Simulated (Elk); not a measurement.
Single-point calculation of Al

Al (Fm-3m, 4 atoms in the cell), computed with DFT, LDA (Perdew-Wang), all-electron APW+lo, Dirac cores, scalar-relativistic bands, no spin polarisation (Elk 11.2.3 (patched build)).

The structure was built on a prototype by a generator; it need not be a known phase.

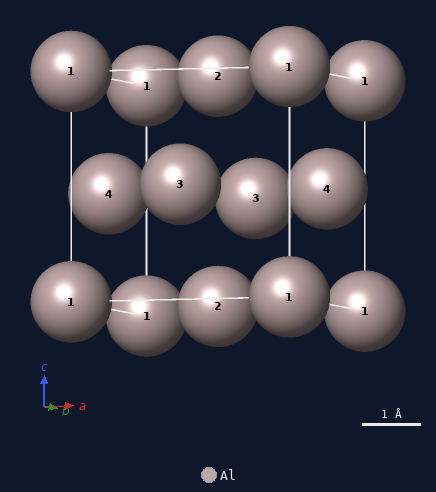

The structure as given in the input (spheres-only view of the cell of the calculation, seen at an oblique angle; atoms are numbered from 1 in the order of the input).

### Results in brief

- outcome: converged
- space group (tolerance 0.01 Å): Fm-3m (225)
- total energy: −967.680860 hartree
- Fermi energy: 0.251615 hartree
- hardware: 1 thread of Intel Xeon (Granite Rapids), 32 GiB of memory available, shared host
- wall time: 6.2 s
- peak memory: 0.06 GiB

The program warns: core states of species 1 leak from the muffin-tin.

### The input (elk.in)
```
tasks
  0

xctype
  3

rgkmax
  7.0

gmaxvr
  12.0

lmaxapw
  8

lmaxo
  6

lmaxi
  3

nrmtscf
  1.5

nempty
  5

epspot
  1e-06

epsengy
  1e-05

maxscl
  120

lradstp
  4

swidth
  0.003

sppath
  './'

avec
  7.63436757200 0.00000000000 0.00000000000
  0.00000000000 7.63436757200 0.00000000000
  0.00000000000 0.00000000000 7.63436757200

atoms
  1
  'Al.in'
  4
  0.000000000000 0.000000000000 0.000000000000   0.000 0.000 0.000
  0.500000000000 0.500000000000 0.000000000000   0.000 0.000 0.000
  0.500000000000 0.000000000000 0.500000000000   0.000 0.000 0.000
  0.000000000000 0.500000000000 0.500000000000   0.000 0.000 0.000

ngridk
  6 6 6
```

### Species file Al.in
```
 'Al'                                       : spsymb
 'aluminium'                                : spname
  -13.0000                                  : spzn
   49184.33496                              : spmass
  0.554700E-06    2.4200    55.3437    400    : rminsp, rmt, rmaxsp, nrmt
   6                                        : nstsp
   1   0   1   2.00000  T                   : nsp, lsp, ksp, occsp, spcore
   2   0   1   2.00000  T
   2   1   1   2.00000  F
   2   1   2   4.00000  F
   3   0   1   2.00000  F
   3   1   1   1.00000  F
   1                                        : apword
    0.1500   0  F                           : apwe0, apwdm, apwve
   0                                        : nlx
  4    : nlorb
   0   2                                    : lorbl, lorbord
    0.1500   0  F                           : lorbe0, lorbdm, lorbve
    0.1500   1  F
   1   2                                    : lorbl, lorbord
    0.1500   0  F                           : lorbe0, lorbdm, lorbve
    0.1500   1  F
   1   2                                    : lorbl, lorbord
    0.1500   0  F                           : lorbe0, lorbdm, lorbve
   -2.5562   0  T
   2   2
    0.3000   0  F
    0.3000   1  F
```

Command:
```bash
OMP_NUM_THREADS=1 elk
```

### Standard output
```
┌─────────────────────────────────┐
│ Elk code version 11.2.3 started │
└─────────────────────────────────┘

┌──────────────────┐
│ Current task : 0 │
└──────────────────┘

Warning(gndstate): core states of species 1 leak from the muffin-tin :   0.1575569861E-03

┌──────────────────┐
│ Elk code stopped │
└──────────────────┘
```

### INFO.OUT (set-up, first and last loops)
```
┌─────────────────────────┐
│ Elk code version 11.2.3 │
└─────────────────────────┘

All units are atomic (Hartree, Bohr, etc.)

┌─────────────────────────────────────────────────┐
│ Ground-state run starting from atomic densities │
└─────────────────────────────────────────────────┘

Lattice vectors :
   7.634367572       0.000000000       0.000000000
   0.000000000       7.634367572       0.000000000
   0.000000000       0.000000000       7.634367572

Reciprocal lattice vectors :
  0.8230132029       0.000000000       0.000000000
   0.000000000      0.8230132029       0.000000000
   0.000000000       0.000000000      0.8230132029

Unit cell volume      :    444.9581832
Brillouin zone volume :   0.5574685955

Muffin-tin inner radius fraction :   0.1000000000E-01

Nuclei treated as point charges

Species : 1 (Al)
 parameters loaded from : Al.in
 name : aluminium
 nuclear charge    :   -13.00000000
 electronic charge :    13.00000000
 atomic mass :    49184.33496
 muffin-tin radius :    2.420000000
 number of radial points in muffin-tin :    597
 inner part over the whole radius :   0.9711050819E-02
 number on inner part of muffin-tin    :    421
 approximate nuclear radius :   0.5839653600E-04
 number of mesh points to nuclear radius :    193
 atomic positions (lattice), magnetic fields (Cartesian) :
  1 :   0.00000000  0.00000000  0.00000000    0.00000000  0.00000000  0.00000000
  2 :   0.50000000  0.50000000  0.00000000    0.00000000  0.00000000  0.00000000
  3 :   0.50000000  0.00000000  0.50000000    0.00000000  0.00000000  0.00000000
  4 :   0.00000000  0.50000000  0.50000000    0.00000000  0.00000000  0.00000000

Total number of atoms per unit cell :    4
Total muffin-tin volume :    237.4623156
 ratio of muffin-tin to unit cell volume :   0.5336733307

Spin treatment :
 spin-unpolarised

Number of Bravais lattice symmetries :   48
Number of crystal symmetries         :  192
Crystal has inversion symmetry
Real symmetric eigensolver will be used

k-point grid :      6     6     6
k-point offset :    0.000000000       0.000000000       0.000000000
k-point set is reduced with full crystal symmetry group
Total number of k-points :       20

Muffin-tin radius times maximum |G+k| :    7.000000000
 using average radius
Maximum |G+k| for APW functions       :    2.892561983
Maximum (1/2)|G+k|²                   :    4.183457414
Maximum |G| for potential and density :    12.00000000
Constant for pseudocharge density :    7
 order of it for each species :   14
 order of it for pair densities of each species (exact exchange by exxq0 0: 14) :   10
Radial integration step length :    4

G-vector grid sizes :     30    30    30
Number of G-vectors :    13037

Maximum angular momentum used for
 APW functions            :    8
 outer part of muffin-tin :    6
 inner part of muffin-tin :    3

Total nuclear charge    :   -52.00000000
Total core charge       :    16.00000000
Total valence charge    :    36.00000000
Total excess charge     :    0.000000000
Total electronic charge :    52.00000000

Effective Wigner radius, rₛ :    1.268846488

Number of empty states         :     20
Total number of valence states :     39
Total number of core states    :     16

Third-order local-orbitals added for an l without core states : T
Total number of local-orbitals :     80

Exchange-correlation functional :      3     0     0
 Perdew-Wang/Ceperley-Alder, Phys. Rev. B 45, 13244 (1992)
 gradient requirement :    0
 local density approximation (LDA)

Smearing type :    3
 Fermi-Dirac
Smearing width :   0.3000000000E-02
Effective electronic temperature (K) :    947.3250744

Mixing type :    3
 Broyden mixing, J. Phys. A: Math. Gen. 17, L317 (1984)

Kohn-Sham potential initialised from atomic data

┌──────────────────────────────┐
│ Self-consistent loop started │
└──────────────────────────────┘

┌─────────────────┐
│ Loop number : 1 │
└─────────────────┘

Energies :
 Fermi                       :     0.17932789290435
 sum of occupied eigenvalues :     -519.01628790760
 electron kinetic            :      967.22352499047
 core electron kinetic       :      718.43208505902
 Coulomb                     :     -1864.5627216337
 Coulomb potential           :     -1391.3966108864
 nuclear-nuclear             :     -202.98778712722
 electron-nuclear            :     -1936.8028171595
 Hartree                     :      275.22788265302
 Madelung                    :     -1168.8644161905
 xc potential                :     -94.843202011641
 exchange                    :     -66.775878476822
 correlation                 :     -3.9538037051336
 electron entropic           :    -0.11655697653162E-02
 total energy                :     -968.07004439492

Charges :
 core                        :    16.00000000
 valence                     :    36.00000000
 interstitial                :    5.378814912
 muffin-tins (core leakage)
  species : 1 (Al)
   atom 1                    :    11.65529627     (  0.1665689652E-03)
   atom 2                    :    11.65529627     (  0.1665689652E-03)
   atom 3                    :    11.65529627     (  0.1665689652E-03)
   atom 4                    :    11.65529627     (  0.1665689652E-03)
 total in muffin-tins        :    46.62118509
 total calculated charge     :    51.99920387
 total charge                :    52.00000000
 error                       :   0.7961268203E-03

┌─────────────────┐
│ Loop number : 2 │
└─────────────────┘

Energies :
 Fermi                       :     0.17995968453271
 sum of occupied eigenvalues :     -519.00030904898
 electron kinetic            :      967.24083385940
 core electron kinetic       :      718.43444892230
 Coulomb                     :     -1864.5740804014
 Coulomb potential           :     -1391.3999421022
 nuclear-nuclear             :     -202.98778712722
 electron-nuclear            :     -1936.8221219240
 Hartree                     :      275.23582864974
 Madelung                    :     -1168.8741093503
 xc potential                :     -94.841200806165
 exchange                    :     -66.776761753232
 correlation                 :     -3.9538267608647
 electron entropic           :    -0.11651764702836E-02
 total energy                :     -968.06500023261

Charges :
 core                        :    16.00000000
 valence                     :    36.00000000
 interstitial                :    5.378385343
 muffin-tins (core leakage)
  species : 1 (Al)
   atom 1                    :    11.65540366     (  0.1664649648E-03)
   atom 2                    :    11.65540366     (  0.1664649648E-03)
   atom 3                    :    11.65540366     (  0.1664649648E-03)
   atom 4                    :    11.65540366     (  0.1664649648E-03)
 total in muffin-tins        :    46.62161466
 total calculated charge     :    51.99920413
 total charge                :    52.00000000
 error                       :   0.7958721892E-03

RMS change in Kohn-Sham potential (target) :   0.1653254564E-01 (  0.1000000000E-05)
Absolute change in total energy (target)   :   0.5044162301E-02 (  0.1000000000E-04)

[... loops left out ...]

┌──────────────────┐
│ Loop number : 15 │
└──────────────────┘

Energies :
 Fermi                       :     0.25161492838444
 sum of occupied eigenvalues :     -516.65976767820
 electron kinetic            :      968.40055150804
 core electron kinetic       :      718.59246743383
 Coulomb                     :     -1865.2888280468
 Coulomb potential           :     -1391.5606116125
 nuclear-nuclear             :     -202.98778712722
 electron-nuclear            :     -1938.0899621399
 Hartree                     :      275.78892122033
 Madelung                    :     -1169.5085222405
 xc potential                :     -93.499707573734
 exchange                    :     -66.835976331919
 correlation                 :     -3.9554751916301
 electron entropic           :    -0.11317359476862E-02
 total energy                :     -967.68085979822

Charges :
 core                        :    16.00000000
 valence                     :    36.00000000
 interstitial                :    5.340211950
 muffin-tins (core leakage)
  species : 1 (Al)
   atom 1                    :    11.66494701     (  0.1575569865E-03)
   atom 2                    :    11.66494701     (  0.1575569865E-03)
   atom 3                    :    11.66494701     (  0.1575569865E-03)
   atom 4                    :    11.66494701     (  0.1575569865E-03)
 total in muffin-tins        :    46.65978805
 total calculated charge     :    51.99922258
 total charge                :    52.00000000
 error                       :   0.7774228629E-03

RMS change in Kohn-Sham potential (target) :   0.1350427480E-08 (  0.1000000000E-05)
Absolute change in total energy (target)   :   0.4561048058E-05 (  0.1000000000E-04)

Convergence targets achieved

┌──────────────────┐
│ Loop number : 16 │
└──────────────────┘

Energies :
 Fermi                       :     0.25161492829544
 sum of occupied eigenvalues :     -516.65976768301
 electron kinetic            :      968.40055151496
 core electron kinetic       :      718.59246743655
 Coulomb                     :     -1865.2888280457
 Coulomb potential           :     -1391.5606116118
 nuclear-nuclear             :     -202.98778712722
 electron-nuclear            :     -1938.0899621384
 Hartree                     :      275.78892121991
 Madelung                    :     -1169.5085222397
 xc potential                :     -93.499707586141
 exchange                    :     -66.835976331859
 correlation                 :     -3.9554751916291
 electron entropic           :    -0.11317359476509E-02
 total energy                :     -967.68085979013

Charges :
 core                        :    16.00000000
 valence                     :    36.00000000
 interstitial                :    5.340211950
 muffin-tins (core leakage)
  species : 1 (Al)
   atom 1                    :    11.66494701     (  0.1575569861E-03)
   atom 2                    :    11.66494701     (  0.1575569861E-03)
   atom 3                    :    11.66494701     (  0.1575569861E-03)
   atom 4                    :    11.66494701     (  0.1575569861E-03)
 total in muffin-tins        :    46.65978805
 total calculated charge     :    51.99922258
 total charge                :    52.00000000
 error                       :   0.7774228612E-03

┌──────────────────────────────┐
│ Self-consistent loop stopped │
└──────────────────────────────┘

Warning : core states of species 1 leak from the muffin-tin :   0.1575569861E-03

Wrote STATE.OUT
```

### File EVALCORE.OUT
```
Species :    1 (Al), atom :    1
 n =  1, l =  0, k =  1 :   -54.83808495
 n =  2, l =  0, k =  1 :   -3.513355561

Species :    1 (Al), atom :    2
 n =  1, l =  0, k =  1 :   -54.83808495
 n =  2, l =  0, k =  1 :   -3.513355561

Species :    1 (Al), atom :    3
 n =  1, l =  0, k =  1 :   -54.83808495
 n =  2, l =  0, k =  1 :   -3.513355561

Species :    1 (Al), atom :    4
 n =  1, l =  0, k =  1 :   -54.83808495
 n =  2, l =  0, k =  1 :   -3.513355561
```

### File LINENGY.OUT
```
Species : 1 (Al), atom : 1
 APW functions :
  l = 0, energy derivative = 0 :   0.1500000000
  l = 1, energy derivative = 0 :   0.1500000000
  l = 2, energy derivative = 0 :   0.1500000000
  l = 3, energy derivative = 0 :   0.1500000000
  l = 4, energy derivative = 0 :   0.1500000000
  l = 5, energy derivative = 0 :   0.1500000000
  l = 6, energy derivative = 0 :   0.1500000000
  l = 7, energy derivative = 0 :   0.1500000000
  l = 8, energy derivative = 0 :   0.1500000000
 local-orbital functions :
  l.o. = 1, l = 0, energy derivative = 0 :   0.1500000000
  l.o. = 1, l = 0, energy derivative = 1 :   0.1500000000
  l.o. = 2, l = 1, energy derivative = 0 :   0.1500000000
  l.o. = 2, l = 1, energy derivative = 1 :   0.1500000000
  l.o. = 3, l = 1, energy derivative = 0 :   0.1500000000
  l.o. = 3, l = 1, energy derivative = 0 :   -2.124378586
  l.o. = 4, l = 2, energy derivative = 0 :   0.3000000000
  l.o. = 4, l = 2, energy derivative = 1 :   0.3000000000
  l.o. = 5, l = 1, energy derivative = 0 :   0.1500000000
  l.o. = 5, l = 1, energy derivative = 1 :   0.1500000000
  l.o. = 5, l = 1, energy derivative = 2 :   0.1500000000
  l.o. = 6, l = 2, energy derivative = 0 :   0.3000000000
  l.o. = 6, l = 2, energy derivative = 1 :   0.3000000000
  l.o. = 6, l = 2, energy derivative = 2 :   0.3000000000

Species : 1 (Al), atom : 2
 APW functions :
  l = 0, energy derivative = 0 :   0.1500000000
  l = 1, energy derivative = 0 :   0.1500000000
  l = 2, energy derivative = 0 :   0.1500000000
  l = 3, energy derivative = 0 :   0.1500000000
  l = 4, energy derivative = 0 :   0.1500000000
  l = 5, energy derivative = 0 :   0.1500000000
  l = 6, energy derivative = 0 :   0.1500000000
  l = 7, energy derivative = 0 :   0.1500000000
  l = 8, energy derivative = 0 :   0.1500000000
 local-orbital functions :
  l.o. = 1, l = 0, energy derivative = 0 :   0.1500000000
  l.o. = 1, l = 0, energy derivative = 1 :   0.1500000000
  l.o. = 2, l = 1, energy derivative = 0 :   0.1500000000
  l.o. = 2, l = 1, energy derivative = 1 :   0.1500000000
  l.o. = 3, l = 1, energy derivative = 0 :   0.1500000000
  l.o. = 3, l = 1, energy derivative = 0 :   -2.124378586
  l.o. = 4, l = 2, energy derivative = 0 :   0.3000000000
  l.o. = 4, l = 2, energy derivative = 1 :   0.3000000000
  l.o. = 5, l = 1, energy derivative = 0 :   0.1500000000
  l.o. = 5, l = 1, energy derivative = 1 :   0.1500000000
  l.o. = 5, l = 1, energy derivative = 2 :   0.1500000000
  l.o. = 6, l = 2, energy derivative = 0 :   0.3000000000
  l.o. = 6, l = 2, energy derivative = 1 :   0.3000000000
  l.o. = 6, l = 2, energy derivative = 2 :   0.3000000000

Species : 1 (Al), atom : 3
 APW functions :
  l = 0, energy derivative = 0 :   0.1500000000
  l = 1, energy derivative = 0 :   0.1500000000
  l = 2, energy derivative = 0 :   0.1500000000
  l = 3, energy derivative = 0 :   0.1500000000
  l = 4, energy derivative = 0 :   0.1500000000
  l = 5, energy derivative = 0 :   0.1500000000
  l = 6, energy derivative = 0 :   0.1500000000
  l = 7, energy derivative = 0 :   0.1500000000
  l = 8, energy derivative = 0 :   0.1500000000
 local-orbital functions :
  l.o. = 1, l = 0, energy derivative = 0 :   0.1500000000
  l.o. = 1, l = 0, energy derivative = 1 :   0.1500000000
  l.o. = 2, l = 1, energy derivative = 0 :   0.1500000000
  l.o. = 2, l = 1, energy derivative = 1 :   0.1500000000
  l.o. = 3, l = 1, energy derivative = 0 :   0.1500000000
  l.o. = 3, l = 1, energy derivative = 0 :   -2.124378586
  l.o. = 4, l = 2, energy derivative = 0 :   0.3000000000
  l.o. = 4, l = 2, energy derivative = 1 :   0.3000000000
  l.o. = 5, l = 1, energy derivative = 0 :   0.1500000000
  l.o. = 5, l = 1, energy derivative = 1 :   0.1500000000
  l.o. = 5, l = 1, energy derivative = 2 :   0.1500000000
  l.o. = 6, l = 2, energy derivative = 0 :   0.3000000000
  l.o. = 6, l = 2, energy derivative = 1 :   0.3000000000
  l.o. = 6, l = 2, energy derivative = 2 :   0.3000000000

Species : 1 (Al), atom : 4
 APW functions :
  l = 0, energy derivative = 0 :   0.1500000000
  l = 1, energy derivative = 0 :   0.1500000000
  l = 2, energy derivative = 0 :   0.1500000000
  l = 3, energy derivative = 0 :   0.1500000000
  l = 4, energy derivative = 0 :   0.1500000000
  l = 5, energy derivative = 0 :   0.1500000000
  l = 6, energy derivative = 0 :   0.1500000000
  l = 7, energy derivative = 0 :   0.1500000000
  l = 8, energy derivative = 0 :   0.1500000000
 local-orbital functions :
  l.o. = 1, l = 0, energy derivative = 0 :   0.1500000000
  l.o. = 1, l = 0, energy derivative = 1 :   0.1500000000
  l.o. = 2, l = 1, energy derivative = 0 :   0.1500000000
  l.o. = 2, l = 1, energy derivative = 1 :   0.1500000000
  l.o. = 3, l = 1, energy derivative = 0 :   0.1500000000
  l.o. = 3, l = 1, energy derivative = 0 :   -2.124378586
  l.o. = 4, l = 2, energy derivative = 0 :   0.3000000000
  l.o. = 4, l = 2, energy derivative = 1 :   0.3000000000
  l.o. = 5, l = 1, energy derivative = 0 :   0.1500000000
  l.o. = 5, l = 1, energy derivative = 1 :   0.1500000000
  l.o. = 5, l = 1, energy derivative = 2 :   0.1500000000
  l.o. = 6, l = 2, energy derivative = 0 :   0.3000000000
  l.o. = 6, l = 2, energy derivative = 1 :   0.3000000000
  l.o. = 6, l = 2, energy derivative = 2 :   0.3000000000
```

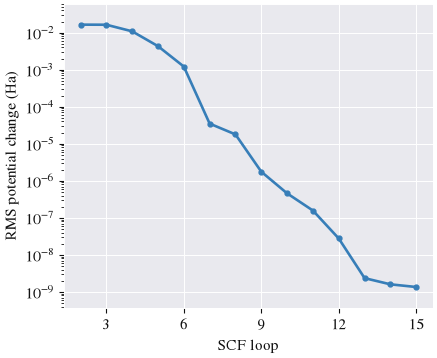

Convergence of the self-consistent field: RMS potential change against the SCF loop. The residual falls at every step.
